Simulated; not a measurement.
**Run report: TaNO, geometry relaxation (part 1 of 2)**

The run: geometry relaxation of TaNO (C2/m, 12 atoms in the cell). Method and program: DFT, PBE, plane-wave PAW, default files, scalar-relativistic, no spin polarisation.

Its volume is 0.98 times that of the source entry. It belongs to a series of runs on one base structure; here: volume scaled by 0.98, ions relaxed.

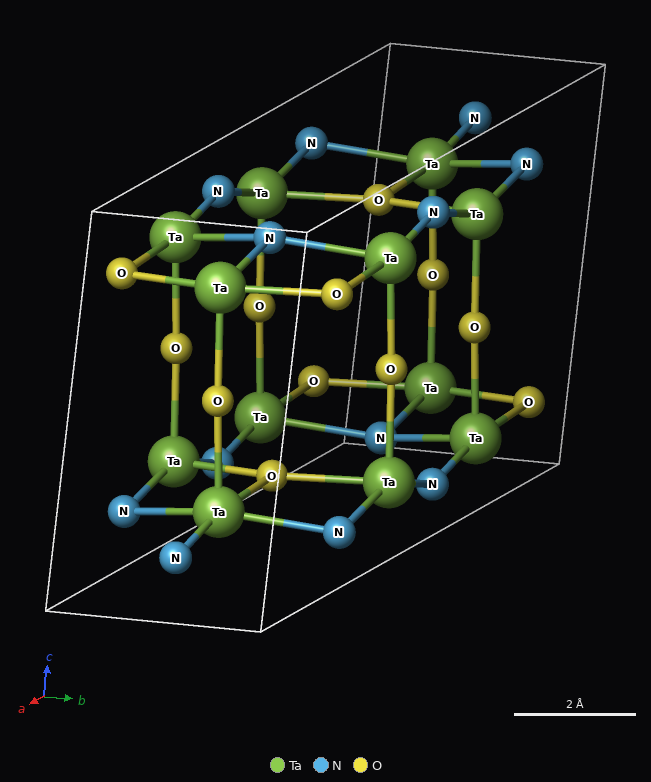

Figure 1. The input geometry (ball-and-stick view of the cell 2 times as large as that of the calculation, set on its symmetry axes, seen slightly off an axis).

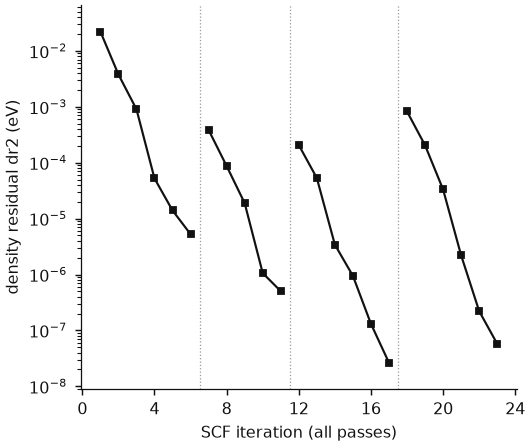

Figure 2. Convergence of the self-consistent field: density residual dr2 against the SCF iteration. The dotted lines part the SCF passes of the relaxation: geometry steps, rejected trials and re-solves on a re-selected basis. The passes take 6, 5, 6 and 6 iterations.

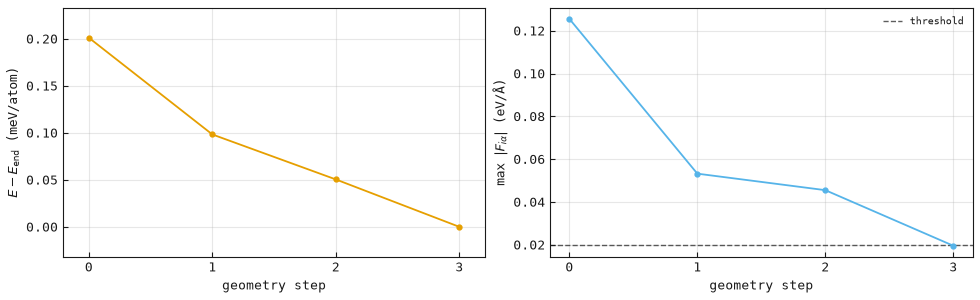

Figure 3. Progress of the relaxation, step by step (the first geometry is step 0 here and step 1 in the log).

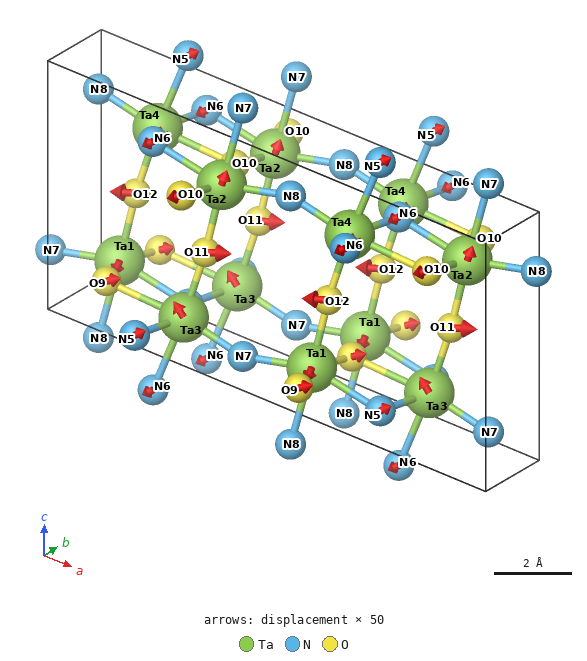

Figure 4. The starting structure with the displacements as red arrows, magnified 50 times (ball-and-stick view of the cell 2 times as large as that of the calculation, set on its symmetry axes, with bonded neighbours outside it, seen slightly off an axis). The largest moves, 0.015 Å, are those of O11 and O12. By element the largest moves are O 0.015 Å, Ta 0.010 Å, N 0.007 Å. The lattice vectors keep their values. Among the contacts that change: Ta3–O9 2.311 → 2.296 Å, Ta3–N6 2.197 → 2.208 Å, Ta1–N8 2.196 → 2.186 Å, Ta3–N7 1.896 → 1.903 Å. The space group stays C2/m (No. 12). The energy falls by 0.2 meV per atom in 3 geometry steps. The largest force component goes from 0.13 to 0.02 eV/Å. (Atoms are counted from 1 in the order of the input.)

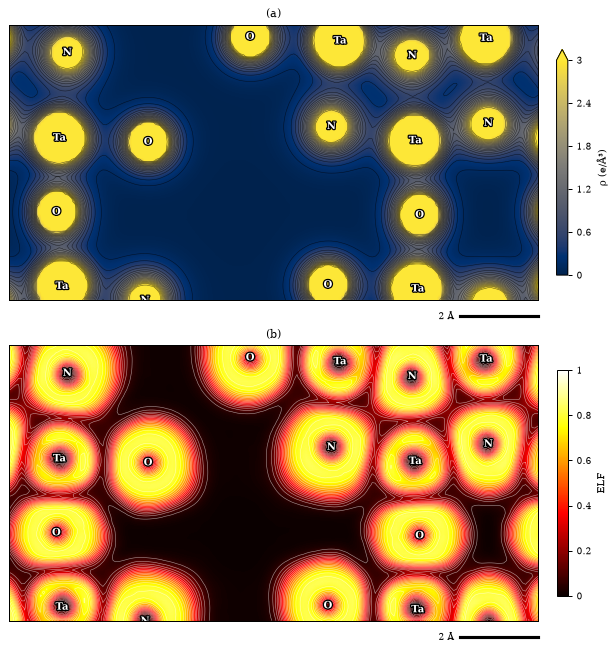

Figure 5. (a) valence electron density; (b) ELF on the (010) plane of the conventional cell. Ta–O (1.91 Å): the density is about 1.1 e/Å³ at the midpoint; the ELF peaks at about 0.85 in the valence shell of O, 0.6 Å from its nucleus, and drops to about 0.25 between the two atoms. Ta–N (1.90 Å): ρ is about 1.2 e/Å³ halfway; the ELF is about 0.35 at the midpoint. Ta–N (2.18 Å): the density is about 0.63 e/Å³ at the midpoint; the ELF is about 0.25 at the midpoint. Away from the nuclei the density in this plane falls to 0.002 e/Å³ at its lowest. The strong features right at Ta lie inside the PAW spheres (semicore, d or f shells) and say nothing about bonding. Core electrons are frozen (PAW), so the fields are smoothed inside the atomic spheres.

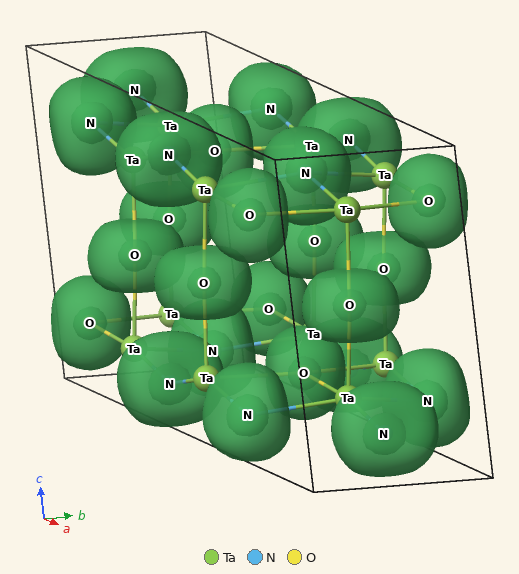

Figure 6. Isosurface of the electron localisation function at 0.65 (green), seen slightly off an axis. Only the valence region is drawn (cores and ρ < 0.01 e/Å³ removed). Sticks mark near contacts. The outline is the cell set on symmetry axes. Values along the shortest contacts: Ta–O (1.90 Å): the ELF peaks at about 0.80 in the valence shell of O, 0.5 Å from its nucleus, and drops to about 0.25 between the two atoms. Ta–N (1.90 Å): the ELF is about 0.35 at the midpoint.

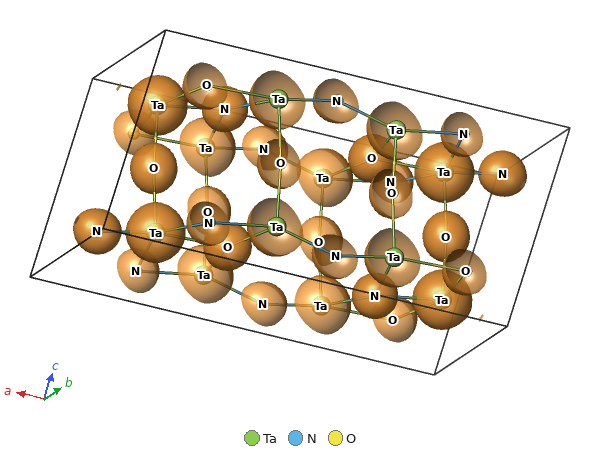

Figure 7. Isosurface of the valence charge density (pseudo) at 1.5 e/Å³ (orange), seen at an oblique angle. Sticks mark near contacts. The outline is the cell set on symmetry axes. At this value the density breaks into separate islands; it holds about 55 % of the electrons treated as valence (semicore included). It is pinched off along the Ta–O (1.90 Å), Ta–N (1.90 Å), Ta–O (1.97 Å) and Ta–N (2.03 Å) contacts. On the grid the lowest density along these lines, outside the cores, is 1 e/Å³ (Ta–O, 1.90 Å), 1.1 e/Å³ (Ta–N, 1.90 Å), 0.88 e/Å³ (Ta–O, 1.97 Å) and 0.86 e/Å³ (Ta–N, 2.03 Å).

The input and output of the run follow.

The input
```yaml
crystal:
  lattice:
    - [6.4495208346, -1.9323928952, 0.0]
    - [6.4495208346, 1.9323928952, 0.0]
    - [-1.9991220091, 0.0, 6.374120313]
  atoms:
    - { symbol: Ta, position: [0.6027918949, 0.6027918949, 0.2075958198] }
    - { symbol: Ta, position: [0.3972081051, 0.3972081051, 0.7924041802] }
    - { symbol: Ta, position: [0.3102877843, 0.3102877843, 0.1947707028] }
    - { symbol: Ta, position: [0.6897122157, 0.6897122157, 0.8052292972] }
    - { symbol: "N", position: [0.7594953926, 0.7594953926, 0.1482090371] }
    - { symbol: "N", position: [0.2405046074, 0.2405046074, 0.8517909629] }
    - { symbol: "N", position: [0.4454580991, 0.4454580991, 0.1367458221] }
    - { symbol: "N", position: [0.5545419009, 0.5545419009, 0.8632541779] }
    - { symbol: O, position: [0.1338241164, 0.1338241164, 0.2110407825] }
    - { symbol: O, position: [0.8661758836, 0.8661758836, 0.7889592175] }
    - { symbol: O, position: [0.3597485298, 0.3597485298, 0.4932665773] }
    - { symbol: O, position: [0.6402514702, 0.6402514702, 0.5067334227] }
kpoints:
  mp_grid: { grid: [8, 8, 5] }
scf:
  occupations: { method: fermi_dirac, width: 0.02 }
hamiltonian:
  xc: pbe
  pseudopotentials: { kind: paw }
output:
  forces: true
  stress: true
  populations: true
  efg:
    quadrupole_moments_barn: { Ta: 3.17, "N": 0.02044, O: -0.02558 }
    contact_densities: true
  write_density: true
  write_potential: true
  elf: true
  volumetric_format: npy
relax:
  f_tol: 0.02
  max_steps: 60
```

Launch command:
```bash
dft run input.yaml --threads 4 --pin off --max-ram 8192MiB --backend cpu --events-out ev --progress --plain --runs-dir out
```

The program's output
```
Warning: output.stress: scf.convergence.dr2_threshold = 1e-7 eV (the SCF's general default) is looser than the 1.2e-9 eV advised for a printed stress (1e-10 eV for each atom of the cell: 12). What an SCF threshold leaves in a stress goes as its square root, and in the free energy as the threshold itself, and one threshold admits the most on a small cell: of the crystals measured, under no hybrid functional and no lock of the moments, on runs that ended without the residual-converged pass, on stresses that held no estimate of that error, the worst erred by over 100 MPa in a component at 1e-7 eV an atom and by under 5 at 1e-10. Every solve of this run answers to scf.convergence.dr2_threshold, and the tensor of one is reported: a single SCF on the reported geometry and on this run's grids (its basis.xc_grid and basis.ecutrho_ratio typed), with scf.convergence.dr2_threshold at 1.2e-9 eV or tighter, prints it and tightens no other solve. Else set scf.convergence.dr2_threshold to 1.2e-9 eV or tighter. The threshold is an SCF's pass mark: one that does not reach it within its budget of iterations ends unconverged, or closes short of it on a stop that the run arms, and scf.convergence.dr2_threshold's page says what that costs each kind of run
Ta: output.efg is read without spin–orbit coupling, which moves field gradients at and beside such atoms by some per cent and up to a factor of two; PAW files take it under magnetization.noncollinear and magnetization.spin_orbit
Engine: dft, x86_64-unknown-linux-gnu
Pseudopotentials: kind: paw
Pseudopotential: Ta, paw, valence charge 13, recommended cutoff 420 eV (normal), Ta.paw
Pseudopotential: N, paw, valence charge 5, recommended cutoff 420 eV (normal), N.paw
Pseudopotential: O, paw, valence charge 6, recommended cutoff 420 eV (normal), O.paw
Functional definition: PBE
  parameter kappa = 0.804
  parameter beta = 0.06672455060314922
  exchange = pbe_x(kappa = kappa, mu = beta*pi^2/3)
  correlation = pbe_c(beta = beta)
Crystal: 12 atoms, lattice volume = 158.881 Å³
Basis set: ecut = 420 eV, 3107 PW (Γ), exchange–correlation on 96×96×90 points (8 copies of the dense FFT grid, shifted against one another)
Bands: 60, of which v1, the nominal top of the filled ones, is band 48 counted from 1 (47 counted from 0)
Symmetry: 4 space group operations
Space group: C2/m (ITA 12), of the structure as read, at distance tolerance 5.4e-5 Å
k-points: 93 of 320
Non-local potential: Ta, projectors of the file, l = 0: 3, l = 1: 2, l = 2: 2, l = 3: 1
Non-local potential: N, projectors of the file, l = 0: 2, l = 1: 2, l = 2: 1
Non-local potential: O, projectors of the file, l = 0: 2, l = 1: 2, l = 2: 1
PAW form: soft (Blöchl's): semilocal exchange-correlation on the pseudo side does not see the compensation charge
PAW one-centre angular grid: Ta, 590 points (default); XC on 64 Gauss nodes
PAW one-centre angular grid: N, 110 points (default); XC on 64 Gauss nodes
PAW one-centre angular grid: O, 110 points (default); XC on 64 Gauss nodes
Initial density: superposition of atomic densities (neutral atoms: chi_scale 0, normalization atom), corrected by the library's trained network
Initial wavefunctions: pseudopotential atomic-orbital guess
Functional: x = pbe(κ = 0.804, μ = 0.2195149727645171), c = pbe(β = 0.06672455060314922)
SCF iter   1: F=—  HF=-43547.565563 eV  |F-HF|=—  |Δ(HF+E_count)|=         —  Δρ=4.33e-3  dr2=2.22e-2  ethr=1.77e-3  ⟨swp⟩=6.8  Hψ=21361  notcnv=0  defer=46
preconditioner: auto → Resta (q_TF=auto, 2.509 Å⁻¹)  ε∞=6.0  [insulator: Δε(μ)=2.309 eV  Ē_g=10.504 eV  σ=0.020 eV  W_gap=1.00  n_scr=44 (ndim 8)  ℏωp=23.6 eV  f_vac=0.113  D(μ)=0.00/eV (n_scr^D=0)  ε∞_Penn≈6.0]
SCF iter   2: F=—  HF=-43547.563756 eV  |F-HF|=—  |Δ(HF+E_count)|=   1.81e-3  Δρ=2.22e-3  dr2=3.80e-3  ethr=2.32e-5  ⟨swp⟩=2.0  Hψ=9503  notcnv=0  defer=512
SCF iter   3: F=—  HF=-43547.564642 eV  |F-HF|=—  |Δ(HF+E_count)|=   8.86e-4  Δρ=8.65e-4  dr2=9.07e-4  ethr=3.96e-6  ⟨swp⟩=2.0  Hψ=7469  notcnv=0  defer=512
SCF iter   4: F=—  HF=-43547.564947 eV  |F-HF|=—  |Δ(HF+E_count)|=   3.04e-4  Δρ=1.77e-4  dr2=5.24e-5  ethr=9.45e-7  ⟨swp⟩=2.0  Hψ=7621  notcnv=0  defer=512
SCF iter   5: F=—  HF=-43547.564995 eV  |F-HF|=—  |Δ(HF+E_count)|=   4.88e-5  Δρ=8.82e-5  dr2=1.40e-5  ethr=5.46e-8  ⟨swp⟩=2.0  Hψ=8017  notcnv=0  defer=512
SCF iter   6: F=-43547.565001 eV  HF=-43547.565003 eV  |F-HF|=1.68e-6  |Δ(HF+E_count)|=   7.50e-6  Δρ=5.54e-5  dr2=5.26e-6  ethr=1.04e-8  ⟨swp⟩=11.0  Hψ=50305  notcnv=0
SCF 1 converged in 6 iterations: F = -43547.565001 eV  dr2 = 5.26e-6
  greatest PAW one-centre occupation: 0.999 electrons in one spin orbital (limit 2), on the Ta atom at site 3 (counted from 0), in its partial waves of l = 0
relax step   1: F+E_penalty+E_count = -43547.56500118 eV  Δ(F+E_penalty+E_count) = +0.000e0 eV  max|allowed force component| = 1.256e-1 eV/Å  Δτ_max = 0.0000 Å  (6 SCF iters, dr2 threshold 1.00e-5 eV, accepted)
Initial density: handed on by an earlier stage of this run
Initial wavefunctions: those handed on with the density
iter 1 solved again at ethr=4.01e-7 eV; its pass at ethr=3.10e-3 eV (dr2=3.85e-4 eV) is discarded
SCF iter   1: F=—  HF=-43547.566224 eV  |F-HF|=—  |Δ(HF+E_count)|=         —  Δρ=6.23e-4  dr2=3.86e-4  ethr=4.01e-7  ⟨swp⟩=2.0  Hψ=15958  notcnv=0  defer=513
preconditioner: auto → Resta (q_TF=auto, 2.509 Å⁻¹)  ε∞=6.1  [insulator: Δε(μ)=2.276 eV  Ē_g=10.483 eV  σ=0.020 eV  W_gap=1.00  n_scr=44 (ndim 8)  ℏωp=23.6 eV  f_vac=0.113  D(μ)=0.00/eV (n_scr^D=0)  ε∞_Penn≈6.1]
SCF iter   2: F=—  HF=-43547.566253 eV  |F-HF|=—  |Δ(HF+E_count)|=   2.91e-5  Δρ=2.94e-4  dr2=8.73e-5  ethr=4.01e-7  ⟨swp⟩=2.0  Hψ=7445  notcnv=0  defer=513
SCF iter   3: F=—  HF=-43547.566238 eV  |F-HF|=—  |Δ(HF+E_count)|=   1.50e-5  Δρ=1.25e-4  dr2=1.89e-5  ethr=9.09e-8  ⟨swp⟩=2.0  Hψ=7500  notcnv=0  defer=513
SCF iter   4: F=—  HF=-43547.566236 eV  |F-HF|=—  |Δ(HF+E_count)|=   2.63e-6  Δρ=2.54e-5  dr2=1.06e-6  ethr=1.97e-8  ⟨swp⟩=2.0  Hψ=7879  notcnv=0  defer=513
SCF iter   5: F=-43547.566235 eV  HF=-43547.566236 eV  |F-HF|=3.64e-7  |Δ(HF+E_count)|=   2.06e-7  Δρ=1.83e-5  dr2=5.03e-7  ethr=1.03e-9  ⟨swp⟩=10.0  Hψ=41278  notcnv=0
SCF 2 converged in 5 iterations: F = -43547.566235 eV  dr2 = 5.03e-7
relax step   2: F+E_penalty+E_count = -43547.56623545 eV  Δ(F+E_penalty+E_count) = -1.234e-3 eV  max|allowed force component| = 5.321e-2 eV/Å  Δτ_max = 0.0043 Å  (5 SCF iters, dr2 threshold 9.85e-7 eV, accepted)
SCF iter   1: F=—  HF=-43547.567074 eV  |F-HF|=—  |Δ(HF+E_count)|=         —  Δρ=5.34e-4  dr2=2.07e-4  ethr=3.06e-6  ⟨swp⟩=2.2  Hψ=10663  notcnv=0  defer=519
preconditioner: auto → Resta (q_TF=auto, 2.509 Å⁻¹)  ε∞=6.1  [insulator: Δε(μ)=2.274 eV  Ē_g=10.480 eV  σ=0.020 eV  W_gap=1.00  n_scr=44 (ndim 8)  ℏωp=23.6 eV  f_vac=0.113  D(μ)=0.00/eV (n_scr^D=0)  ε∞_Penn≈6.1]
SCF iter   2: F=—  HF=-43547.567038 eV  |F-HF|=—  |Δ(HF+E_count)|=   3.68e-5  Δρ=2.73e-4  dr2=5.32e-5  ethr=2.16e-7  ⟨swp⟩=2.3  Hψ=8830  notcnv=0  defer=519
SCF iter   3: F=—  HF=-43547.566809 eV  |F-HF|=—  |Δ(HF+E_count)|=   2.28e-4  Δρ=5.20e-5  dr2=3.42e-6  ethr=5.54e-8  ⟨swp⟩=2.1  Hψ=8841  notcnv=0  defer=519
SCF iter   4: F=—  HF=-43547.566809 eV  |F-HF|=—  |Δ(HF+E_count)|=   1.29e-7  Δρ=2.47e-5  dr2=9.46e-7  ethr=3.56e-9  ⟨swp⟩=2.0  Hψ=7913  notcnv=0  defer=519
SCF iter   5: F=—  HF=-43547.566809 eV  |F-HF|=—  |Δ(HF+E_count)|=   2.50e-8  Δρ=7.24e-6  dr2=1.31e-7  ethr=9.85e-10  ⟨swp⟩=2.0  Hψ=7804  notcnv=0  defer=519
SCF iter   6: F=-43547.566809 eV  HF=-43547.566809 eV  |F-HF|=7.47e-9  |Δ(HF+E_count)|=   2.00e-8  Δρ=3.68e-6  dr2=2.64e-8  ethr=1.04e-10  ⟨swp⟩=9.0  Hψ=36330  notcnv=0
SCF 3 converged in 6 iterations: F = -43547.566809 eV  dr2 = 2.64e-8
relax step   3: F+E_penalty+E_count = -43547.56680903 eV  Δ(F+E_penalty+E_count) = -5.736e-4 eV  max|allowed force component| = 4.550e-2 eV/Å  Δτ_max = 0.0044 Å  (6 SCF iters, accepted)
SCF iter   1: F=—  HF=-43547.567901 eV  |F-HF|=—  |Δ(HF+E_count)|=         —  Δρ=8.26e-4  dr2=8.25e-4  ethr=7.16e-6  ⟨swp⟩=3.0  Hψ=11063  notcnv=0  defer=529
preconditioner: auto → Resta (q_TF=auto, 2.509 Å⁻¹)  ε∞=6.1  [insulator: Δε(μ)=2.277 eV  Ē_g=10.477 eV  σ=0.020 eV  W_gap=1.00  n_scr=44 (ndim 8)  ℏωp=23.6 eV  f_vac=0.113  D(μ)=0.00/eV (n_scr^D=0)  ε∞_Penn≈6.1]
SCF iter   2: F=—  HF=-43547.567718 eV  |F-HF|=—  |Δ(HF+E_count)|=   1.83e-4  Δρ=4.23e-4  dr2=2.05e-4  ethr=8.59e-7  ⟨swp⟩=2.3  Hψ=8524  notcnv=0  defer=528
SCF iter   3: F=—  HF=-43547.567674 eV  |F-HF|=—  |Δ(HF+E_count)|=   4.38e-5  Δρ=1.42e-4  dr2=3.32e-5  ethr=2.14e-7  ⟨swp⟩=2.0  Hψ=7595  notcnv=0  defer=528
SCF iter   4: F=—  HF=-43547.567413 eV  |F-HF|=—  |Δ(HF+E_count)|=   2.61e-4  Δρ=4.19e-5  dr2=2.20e-6  ethr=3.46e-8  ⟨swp⟩=2.0  Hψ=7892  notcnv=0  defer=528
SCF iter   5: F=—  HF=-43547.567414 eV  |F-HF|=—  |Δ(HF+E_count)|=   3.98e-7  Δρ=9.99e-6  dr2=2.21e-7  ethr=2.29e-9  ⟨swp⟩=2.4  Hψ=8013  notcnv=0  defer=528
SCF iter   6: F=-43547.567414 eV  HF=-43547.567414 eV  |F-HF|=1.23e-8  |Δ(HF+E_count)|=   5.91e-8  Δρ=5.88e-6  dr2=5.75e-8  ethr=1.04e-10  ⟨swp⟩=9.1  Hψ=37279  notcnv=0
SCF 4 converged in 6 iterations: F = -43547.567414 eV  dr2 = 5.75e-8
```

Run time: the run behind this (12 atoms in its input) took 31 s of wall time on 4 threads of Intel Xeon 6975P-C (Granite Rapids), with a peak memory of 1.1 GiB. The host was shared, so the time is rough. The program was a development build.
